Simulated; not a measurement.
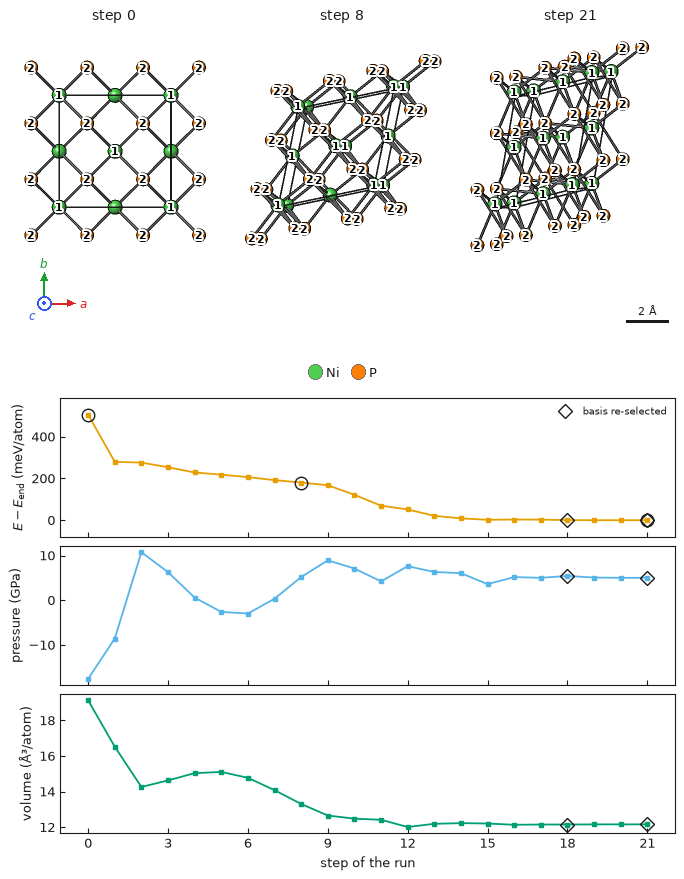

Frames of a relaxation of crystalline NiP (a generated structure, set up in F-43m), marked on the history of the run. The picture is a ball-and-stick view of the conventional cell (4 times the calculation's cell), seen along the c axis. Lengths and directions refer to the drawn axes.

The start is a swapped structure (blende).

All numbers below come from DFT, PAW plane waves, PBEsol+U. (plane-wave cutoff 420 eV; k-point mesh 8 × 8 × 8; occupations fermi dirac; smearing width 0.1 eV; collinear spin; U = 3.68 eV on Ni d; cell and atoms relaxed; force threshold 0.03 eV/Å; at most 60 steps)

Describe the path.

Answer. The largest moves relative to the cell, 0.29 Å, are those of Ni1 and P2. Ni1 goes roughly along [−1 1 −1]. Largest moves by element: Ni 0.29 Å, P 0.29 Å. The volume changes by −36.4 %, with a 5.349 → 3.934 Å (−26.5 %), b = c 5.349 → 5.434 Å (+1.6 %), α 90.0° → 92.7°, β 90.0° → 113.2°, γ 90.0° → 66.8°. Some distances before and after: Ni1–P2 4.427 → 2.252 Å, P2–P2 3.782 → 2.652 Å, Ni1–P2 (another image) 2.302 → 2.210 Å, Ni1–P2 (another image) 2.331 → 2.253 Å. New near contacts form: Ni1–P2 (4.43 → 2.25 Å). Among the angles between lasting bonds that change: P2–Ni1–P2 109.2° → 72.1°, Ni1–P2–Ni1 109.2° → 72.1°, P2–Ni1–P2 109.4° → 123.5°. The space group (tolerance 0.01 Å) goes from Cm (No. 8) to I4mm (No. 107). After 19 accepted moves (21 points after the start) the energy has fallen by 505 meV per atom. With the target pressure of 5 GPa, the enthalpy E + pV changes by −723 meV per atom. Largest force component: 0.083 eV/Å at the start, 0.0017 eV/Å at the end. Pressure: −17.58 GPa at the start and 5.01 GPa at the end. The SCF was repeated twice at an unchanged geometry on a basis and grid sized afresh for the cell, which shifted the energy by 2.3 meV per atom at most. The program noted that the start was displaced slightly to test its symmetry, and that the starting moments weren't kept. Energy changes below include the shifts from bases selected anew. From step 0 to 8: Ni and P atoms move most (0.21 Å), volume −30.4 %, energy −325 meV per atom. From step 8 to 21: Ni and P atoms move most (0.12 Å), volume −8.6 %, energy −180 meV per atom.

```tsv
step	E − E(0), meV/atom	largest force component, eV/Å	pressure, GPa	volume, Å³/atom	note
0	0.00	0.0833	-17.58	19.130	
1	-225.68	0.0794	-8.56	16.524	
2	-229.50	0.0938	10.74	14.261	
3	-251.84	0.0664	6.27	14.628	
4	-276.91	0.1200	0.59	15.038	
5	-287.46	0.2429	-2.60	15.104	
6	-298.82	0.1547	-2.98	14.776	
7	-313.40	0.1471	0.33	14.082	
8	-325.12	0.2961	5.18	13.306	
9	-337.85	0.2505	8.92	12.657	
10	-383.55	0.1407	7.09	12.480	
11	-435.89	0.1380	4.21	12.417	
12	-453.66	0.1246	7.61	12.011	
13	-484.40	0.0458	6.32	12.190	
14	-496.42	0.3042	6.05	12.228	
15	-503.36	0.0142	3.59	12.207	
16	-502.04	0.0076	5.17	12.135	
17	-502.50	0.0011	5.01	12.150	
18	-504.79	0.0016	5.43	12.150	same geometry, new basis
19	-505.31	0.0016	5.07	12.157	
20	-505.35	0.0017	5.01	12.158	
21	-505.36	0.0017	5.01	12.158	same geometry, new basis
```

Time and hardware: the run behind this (2 atoms in its input) took 16 min of wall time on 2 threads of Arm Neoverse V1, with a peak memory of 0.7 GiB. The command was `dft run input.yaml --threads 2 --pin off --max-ram 4096MiB --backend cpu --events-out ev --progress --plain --runs-dir out`. The host was shared with other jobs. The program was a development build.
